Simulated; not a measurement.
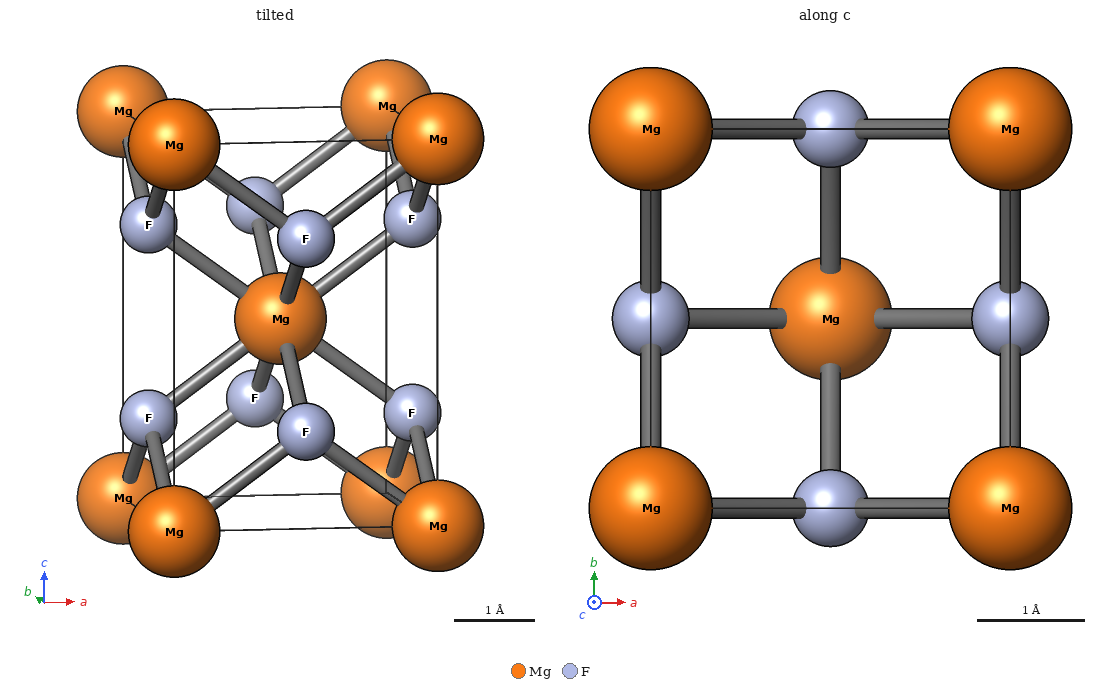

The figure gives a ball-and-stick picture of the atoms, viewed slightly off an axis and along the c axis. The parallelepiped is the conventional unit cell.

MgF$_{2}$, space group Immm (No. 71), a = 3.388 Å, b = 3.574 Å, c = 4.923 Å, α = 90.00°, β = 90.00°, γ = 90.00°. The initial geometry was a structure type filled with these elements by a generator (whether the compound takes this form wasn't checked). The cell was then strained or its atoms displaced on purpose. An electronic-structure calculation with the program was run on it.

This one geometry was computed with an electronic-structure code (DFT, plane waves, PAW) at three levels of theory: r2SCAN, PBE and HSE06. It was relaxed with r2SCAN and then strained.

Which level gives the highest pressure at this volume, and what does that say about its equilibrium volume?

Highest: PBE (5.6 GPa), which points to the largest equilibrium volume. Lowest, with the smallest volume: r2SCAN (0.3 GPa). Levels within 0.5 GPa of each other can't be told apart.

How does the band gap change with the level of theory?

PBE: a gap of 6.51 eV, indirect; r2SCAN: a gap of 7.36 eV, indirect; HSE06: a gap of 8.72 eV, indirect.

Collect the results in a table.

| level | cutoff (eV) | k-mesh of the run's cell | gap (eV) | pressure (GPa) |
| --- | --- | --- | --- | --- |
| r2SCAN | 500 | 10×10×10 | 7.36 | 0.3 |
| PBE | 420 | 10×10×10 | 6.51 | 5.6 |
| HSE06 | 420 | 6×6×6 | 8.72 | 1.1 |

Gaps are taken on the k-mesh, the band path or extra points of each run.

Wall-clock times with 3 atoms in the input: PBE single point, 1.1 s; r2SCAN single point, 2.7 s; HSE06 single point, 14 s. They ran on 4 threads of Arm Neoverse V2. Launch command: `dft run input.yaml --threads 4 --pin off --max-ram 3686MiB --backend cpu --events-out ev --progress --plain --runs-dir out`. Each time covers all that its run computed. The hosts were shared with other jobs. The program was a development build.
